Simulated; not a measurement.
```xyz
30
Lattice="-10.1139 0.0000 0.0162 0.0000 7.1512 -0.0007 1.2026 0.0010 -8.9625" Properties=species:S:1:pos:R:3 pbc="T T T"
Hf   -2.0718    3.5759   -2.9022
Hf   -7.1288    0.0003   -2.8937
Hf   -1.7936    7.1511   -2.9061
Hf   -6.8505    3.5755   -2.8977
Hf    0.5951    1.7235   -5.9010
Hf   -4.4619    5.2992   -5.8932
Hf    0.5953    5.4271   -5.9009
Hf   -4.4616    1.8515   -5.8924
S    -3.4250    7.1506   -7.3395
S    -8.4820    3.5750   -7.3310
S    -3.4212    3.5748   -7.4542
S    -8.4781    7.1504   -7.4465
S    -3.2125    1.6885   -1.6469
S    -8.2694    5.2642   -1.6392
S    -3.2127    5.4632   -1.6469
S    -8.2697    1.8876   -1.6384
S    -1.9339    1.7876   -4.8687
S    -6.9909    5.3632   -4.8610
S    -1.9337    5.3635   -4.8690
S    -6.9906    1.7879   -4.8605
S    -4.4609    3.5759   -4.0309
S    -9.5178    7.1515   -4.0232
S    -0.6437    1.8868   -1.6505
S    -5.7007    5.4625   -1.6428
S    -0.6433    5.2649   -1.6509
S    -5.7002    1.6893   -1.6425
S    -0.4611    3.5754   -7.3211
S    -5.5180    7.1511   -7.3133
S    -0.4641    7.1508   -7.4410
S    -5.5210    3.5752   -7.4325
```

Space group Cm (the run itself found P1); a generated structure, not necessarily the stable one.

These are results of DFT r2SCAN, scalar-relativistic, plane waves, PAW, not measurements.

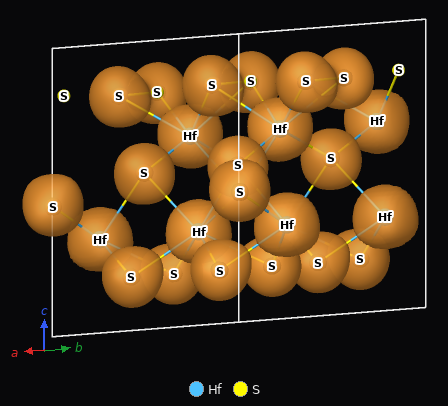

Hf₄S₁₁. Isosurface of the valence electron density at 0.6 e/Å³ (orange), seen along [110]. Sticks mark near contacts.

> Which contacts does the surface bridge?

At this value the density breaks into separate islands; it holds about 75 % of the electrons treated as valence (semicore included). It bridges the shortest S–S (2.09 Å) contacts, where the density stays above the isovalue. It is pinched off along the shortest Hf–S (2.54 Å), Hf–S (2.64 Å) and Hf–S (2.73 Å) contacts. On the grid the lowest density along these lines, outside the cores, is 0.91 e/Å³ (S–S, 2.09 Å), 0.48 e/Å³ (Hf–S, 2.54 Å), 0.37 e/Å³ (Hf–S, 2.64 Å) and 0.32 e/Å³ (Hf–S, 2.73 Å).

> Does the calculation make it a metal, or give it a gap?

It is gapless in this calculation (a metal or semimetal).

Cost: the r2SCAN single point behind this (15 atoms in its input) took 92 s (wall time) on 4 threads of Intel Xeon 6975P-C (Granite Rapids), with a peak memory of 2.9 GiB. Command: `dft run input.yaml --threads 4 --pin off --max-ram 9216MiB --backend cpu --events-out ev --progress --plain --runs-dir out`. The host was shared, so the time is rough. The program was a development build.
